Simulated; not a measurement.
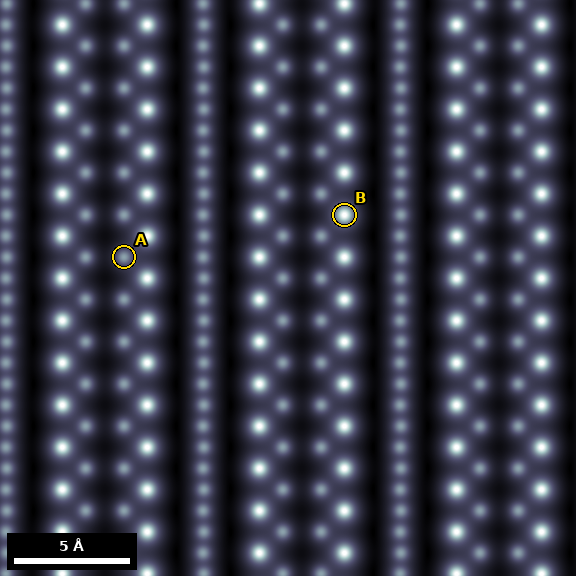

Map of the projected electrostatic potential of ThGe2 (Cmcm, No. 63) along [201]. Computed as the sum of neutral-atom potentials (tabulated electron scattering factors, B = 0.8 Å²) projected along the beam and smoothed by 0.25 Å; brighter is more positive. The display is stretched by a gamma of 0.6; percentages refer to the linear signal. Structure used: the geometry relaxed at fixed volume with DFT PBE, scalar-relativistic, plane waves, PAW; the starting structure was generated, so it need not be a known form of this composition.

Space group Cmcm (No. 63). a = 4.205 Å, b = 17.031 Å, c = 4.052 Å, α = 90.00°, β = 90.00°, γ = 90.00°
```csv
atom,site,symmetry,x,y,z
Th,4c,m2m,0.0000,0.3922,0.7500
Ge,4c,m2m,0.0000,0.0483,0.7500
Ge,4c,m2m,0.5000,0.2510,0.7500
```

### Name the elements in each circled column.

A: Ge (1 Ge per 9.34 Å along the beam; about 45 % of the brightest peak). B: Th (1 Th per 9.34 Å along the beam; the brightest kind). Brightness is counted from the darkest point of the image.

Cost: the PBE fixed-volume relaxation behind this (6 atoms in its input) needed 79 s of wall time on 4 threads of Intel Xeon Platinum 8175M (Skylake/Cascade Lake), with a peak memory of 0.96 GiB. The host was shared, and the program was a development build.
